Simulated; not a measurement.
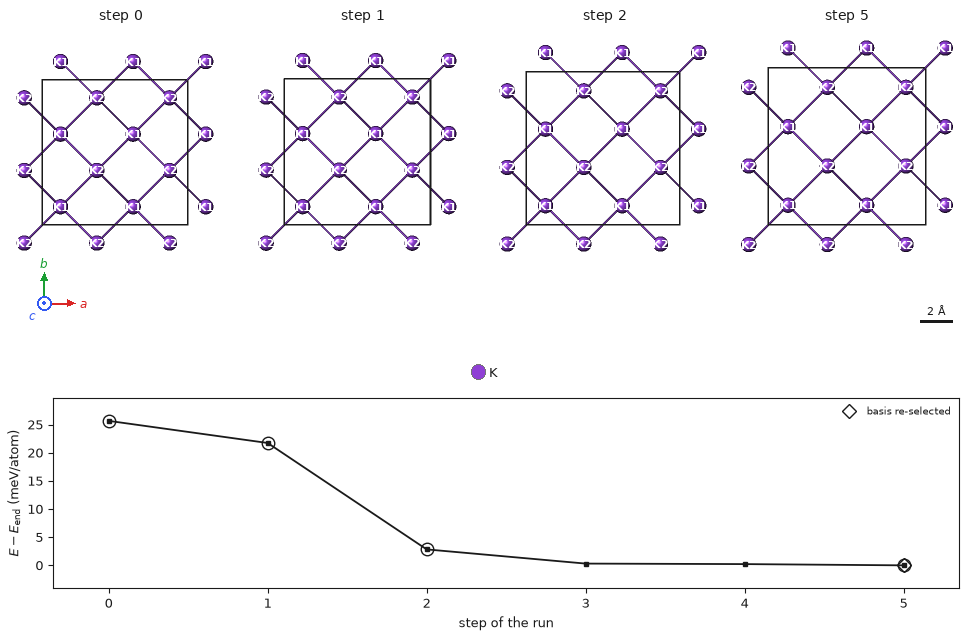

Frames of a relaxation of crystalline K (a generated structure, set up in Fd-3m), marked on the history of the run. The picture is a ball-and-stick view of the conventional cell (4 times the calculation's cell), seen along the c axis. Lengths and directions refer to the drawn axes.

Phase: diamond.

All numbers below come from DFT, revPBE, plane waves (420 eV) with PAW, scalar-relativistic. Settings: plane-wave cutoff 420 eV; k-point mesh 6 × 6 × 6; occupations fermi dirac; smearing width 0.1 eV; no spin polarisation; cell and atoms relaxed; force threshold 0.01 eV/Å; at most 60 steps.

> What happens along the run?

No atom moves by more than 0.005 Å relative to the cell. Cell: a = b = c 9.167 → 9.924 Å (+8.3 %). Volume +26.9 %. Among the contacts that change: K1–K2 3.969 → 4.297 Å. The space group stays Fd-3m (No. 227). The energy falls by 25.7 meV per atom in 4 accepted moves (5 points after the start). All forces vanish by symmetry, so only the cell relaxes. The pressure goes from 0.37 to 0.01 GPa. At 1 point the geometry stayed and the basis and grid were re-selected for the new cell (energy shift of 0.2 meV per atom at most each time). Energy changes below include the shifts from bases selected anew. From step 0 to 1: volume +1.9 %, energy −3.9 meV per atom. From step 1 to 2: volume +15.3 %, energy −18.9 meV per atom. From step 2 to 5: volume +8.1 %, energy −2.8 meV per atom.

The revPBE relaxation behind this (2 atoms in its input) took 5.1 s of wall time on 2 threads of Intel Xeon Platinum 8488C (Sapphire Rapids). The host was shared with other jobs. The program was a development build.
